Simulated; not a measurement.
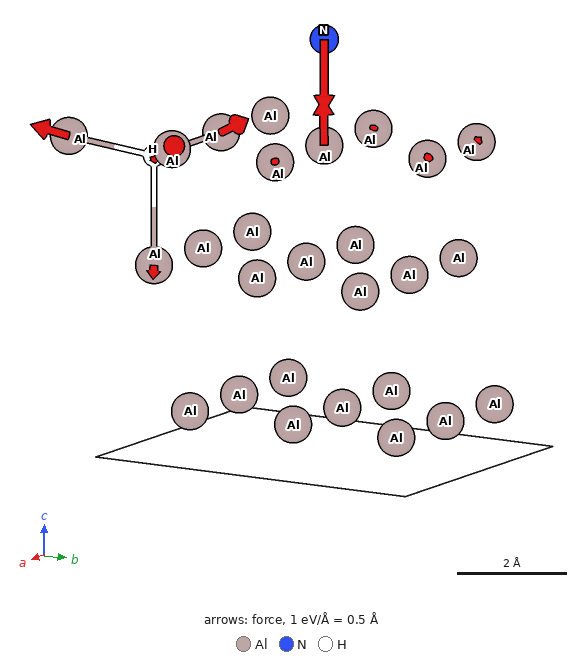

Starting geometry of a slab of composition Al₂₇HN with the computed forces as red arrows. A ball-and-stick model of the cell of the calculation, outlined in the plane, without the vacuum (origin shifted), seen slightly off an axis.

It is NH on Al(111), set down by a guess. The run prepares an end point of a later path (dissociation) calculation, from a guessed geometry. 9 atoms are held fixed.

These are results of an electronic-structure code, DFT PBE, scalar-relativistic, plane waves, PAW, not measurements.

The input:
```yaml
crystal:
  lattice:
    - [8.591347, 0.0, 0.0]
    - [4.295674, 7.440325, 0.0]
    - [0.0, 0.0, 15.676537]
  atoms:
    - { symbol: Al, position: [0.11111111, 0.11111111, 0.0637896] }
    - { symbol: Al, position: [0.44444446, 0.11111111, 0.0637896] }
    - { symbol: Al, position: [0.77777781, 0.11111111, 0.0637896] }
    - { symbol: Al, position: [0.1111111, 0.44444445, 0.0637896] }
    - { symbol: Al, position: [0.44444445, 0.44444445, 0.0637896] }
    - { symbol: Al, position: [0.77777779, 0.44444445, 0.0637896] }
    - { symbol: Al, position: [0.11111108, 0.77777779, 0.0637896] }
    - { symbol: Al, position: [0.44444443, 0.77777779, 0.0637896] }
    - { symbol: Al, position: [0.77777778, 0.77777779, 0.0637896] }
    - { symbol: Al, position: [-0.11111113, 0.22222223, 0.21294681] }
    - { symbol: Al, position: [0.22222222, 0.22222223, 0.21294681] }
    - { symbol: Al, position: [0.55555557, 0.22222223, 0.21294681] }
    - { symbol: Al, position: [-0.11111114, 0.55555556, 0.21294681] }
    - { symbol: Al, position: [0.22222221, 0.55555556, 0.21294681] }
    - { symbol: Al, position: [0.55555556, 0.55555556, 0.21294681] }
    - { symbol: Al, position: [-0.11111115, 0.8888889, 0.21294681] }
    - { symbol: Al, position: [0.2222222, 0.8888889, 0.21294681] }
    - { symbol: Al, position: [0.55555554, 0.8888889, 0.21294681] }
    - { symbol: Al, position: [0.0, 0.0, 0.36210403] }
    - { symbol: Al, position: [0.33333335, 0.0, 0.36210403] }
    - { symbol: Al, position: [0.6666667, 0.0, 0.36210403] }
    - { symbol: Al, position: [-1.0e-08, 0.33333334, 0.36210403] }
    - { symbol: Al, position: [0.33333333, 0.33333334, 0.36210403] }
    - { symbol: Al, position: [0.66666668, 0.33333334, 0.36210403] }
    - { symbol: Al, position: [-3.0e-08, 0.66666668, 0.36210403] }
    - { symbol: Al, position: [0.33333332, 0.66666668, 0.36210403] }
    - { symbol: Al, position: [0.66666667, 0.66666668, 0.36210403] }
    - { symbol: "N", position: [0.66666668, 0.33333334, 0.48776954] }
    - { symbol: H, position: [0.88888893, -0.11111111, 0.34232925] }
basis:
  ecutwfc: 420.0
kpoints:
  mp_grid: { grid: [2, 2, 1] }
hamiltonian:
  xc: pbe
scf:
  occupations: { method: fermi_dirac, width: 0.15 }
  lower_state_search: "off"
relax:
  f_tol: 0.03
  max_steps: 60
  adjacent_minimum: "off"
  constraints: [{ sites: [0, 1, 2, 3, 4, 5, 6, 7, 8] }]
output:
  write_density: true
  write_potential: true
  elf: true
  volumetric_format: npy
```

Run as
```bash
dft run input.yaml --threads 2 --pin off --max-ram 5120MiB --backend cpu --events-out ev --progress --plain --runs-dir out
```

Q: Is this structure relaxed? If not, where do the atoms go?

A: It isn't relaxed: the largest force vector, on N28, is 2.79 eV/Å. The final displacements follow the starting forces only in part (cosine between the two patterns 0.48). The largest move is that of N28, 1.97 Å at 54° to the normal (−c side). By element the largest moves are N 1.97 Å, H 0.39 Å, Al 0.21 Å. The cell stays as it was. Near-neighbour distances that change, for instance: Al19–N28 3.476 → 1.862 Å, Al19–H29 1.682 → 2.012 Å, Al16–H29 2.028 → 1.806 Å, Al24–N28 1.970 → 1.849 Å. New bonds form, among them: Al19–N28 (3.48 → 1.86 Å), Al21–N28 (3.48 → 1.86 Å). Over 13 accepted moves (14 points after the start) the energy falls by 5.159 eV per cell of the calculation. Largest force component: 2.8 eV/Å at the start, 0.023 eV/Å at the end. 1 step only repeated the SCF at the same geometry.

Limits of the set-up: the cell has an odd number of electrons but was run without spin polarisation.

Time and hardware: the PBE relaxation behind this (29 atoms in its input) took 96 s on 2 threads of Arm Neoverse V2, with a peak memory of 1.4 GiB. The host was shared, so the time is rough. The program was a development build.
